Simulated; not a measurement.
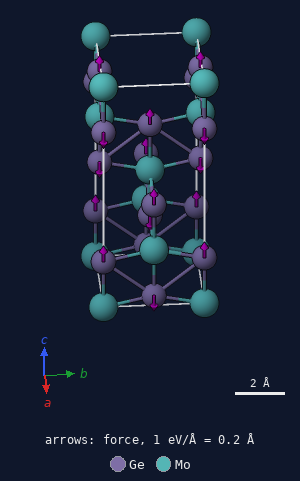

Starting geometry of a crystal of Ge2Mo (built on the anatase_141 type) (coarse preliminary run) with the computed forces as purple arrows. Style: ball-and-stick. Shown: the conventional cell (2 times the calculation's cell), from a free direction. Lengths and directions refer to the drawn axes.

Case: anatase type (I4_1/amd, No. 141).

These are results of DFT PBE, scalar-relativistic, plane waves, PAW, not measurements.

The input:
```yaml
crystal:
  lattice:
    - [-2.0941343252, 2.0941343252, 5.2638293182]
    - [2.0941343252, -2.0941343252, 5.2638293182]
    - [2.0941343252, 2.0941343252, -5.2638293182]
  atoms:
    - { symbol: Ge, position: [0.2066, 0.2066, 0.0] }
    - { symbol: Ge, position: [0.9566, 0.4566, 0.5] }
    - { symbol: Ge, position: [0.5434, 0.0434, 0.5] }
    - { symbol: Ge, position: [0.7934, 0.7934, 0.0] }
    - { symbol: Mo, position: [0.0, 0.0, 0.0] }
    - { symbol: Mo, position: [0.75, 0.25, 0.5] }
basis:
  ecutwfc: 420
kpoints:
  mp_grid: { grid: [6, 6, 6] }
hamiltonian:
  xc: pbe
scf:
  occupations: { method: gaussian, width: 0.1 }
  lower_state_search: "off"
output:
  forces: true
  stress: true
  eigenvalues: true
relax:
  adjacent_minimum: "off"
  f_tol: 0.04
  max_steps: 70
  cell: { stress_tol: 0.4 }
```

Launched with:
```bash
dft run input.yaml --threads 1 --pin off --max-ram 2560MiB --backend cpu --events-out ev --progress --plain --runs-dir out
```

### Is this structure relaxed? If not, where do the atoms go?

It isn't relaxed: the largest force vector, on Ge atoms, is 3.95 eV/Å. The atoms end up moving mostly along the starting forces (cosine between the two patterns 1.00). The energy falls by 13.280 eV per cell of the calculation in 10 accepted moves (12 points after the start). The largest force component goes from 3.9 to 0.0033 eV/Å. Pressure: 98.81 GPa at the start and −0.03 GPa at the end. The SCF was repeated twice at an unchanged geometry on a basis and grid sized afresh for the cell, which shifted the energy by 0.173 eV per cell of the calculation at most. The largest moves relative to the cell, 0.73 Å, are those of Ge1, Ge2, Ge3 and Ge4. Ge1 goes along +c. Mo stays in place. The volume changes by +23.6 %, with a = b 4.188 → 5.000 Å (+19.4 %), c 10.528 → 9.133 Å (−13.2 %). Among the contacts that change: Ge1–Ge3 2.709 → 3.873 Å, Ge1–Mo5 2.175 → 2.621 Å, Ge1–Mo6 2.143 → 2.523 Å. Among the angles between lasting bonds that change: Ge1–Mo5–Ge2 102.3° → 82.3°, Ge1–Mo5–Ge3 77.7° → 97.7°, Mo5–Ge4–Mo6 102.3° → 82.3°. The space group stays I4_1/amd (No. 141).

Run time: the PBE cell relaxation behind this (6 atoms in its input) needed 2.2 min (wall time) on one thread of Arm Neoverse V1, with a peak memory of 0.46 GiB. The host was shared, so the time is rough. The program was a development build.
